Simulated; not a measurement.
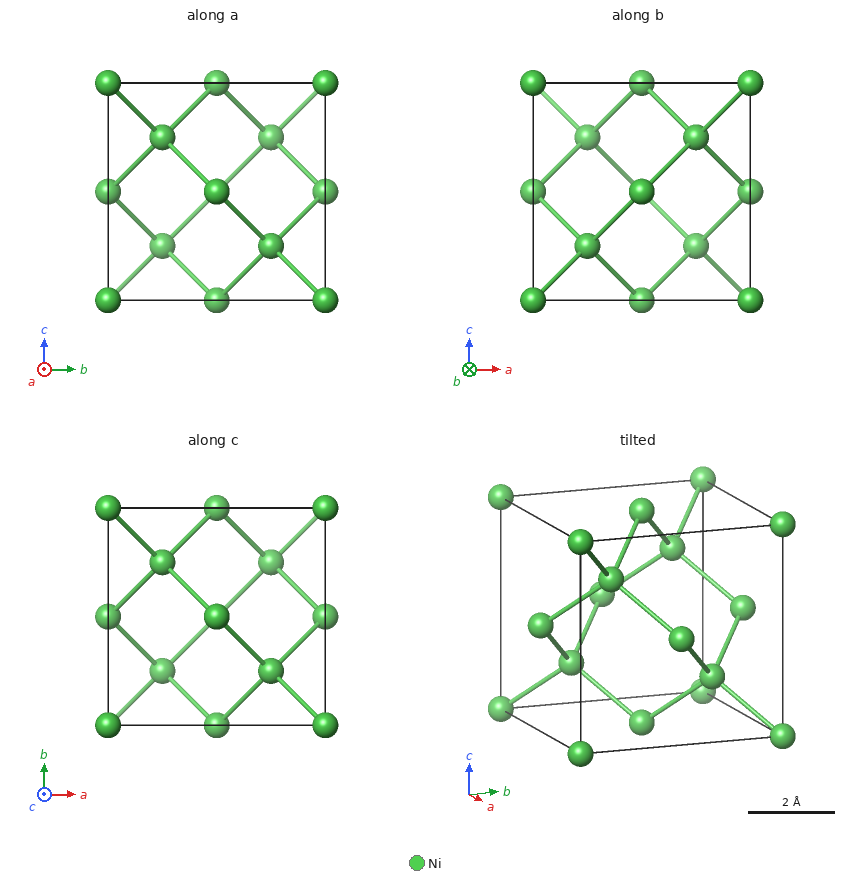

This ball-and-stick model is shown along the a axis, along the b axis, along the c axis and slightly off an axis. The edges of the conventional unit cell are marked.

Lattice parameters: a = 5.100 Å, b = 5.100 Å, c = 5.100 Å, α = 90.00°, β = 90.00°, γ = 90.00°.

### Put the structure into a table of Wyckoff sites.

Space group Fd-3m:1 (No. 227).
| atom | site | x | y | z |
| --- | --- | --- | --- | --- |
| Ni | 8a | 0.0000 | 0.5000 | 0.5000 |

The model was built from a structure type filled with this element by a generator (whether the element takes this form wasn't checked). The picture shows the end point of a geometry optimisation with DFT, PBE, PAW with the program's default frozen-core files, scalar-relativistic.

Time and hardware: the run behind this (2 atoms in its input) took 24 s of wall time on one thread (processor not recorded). The program was a development build.
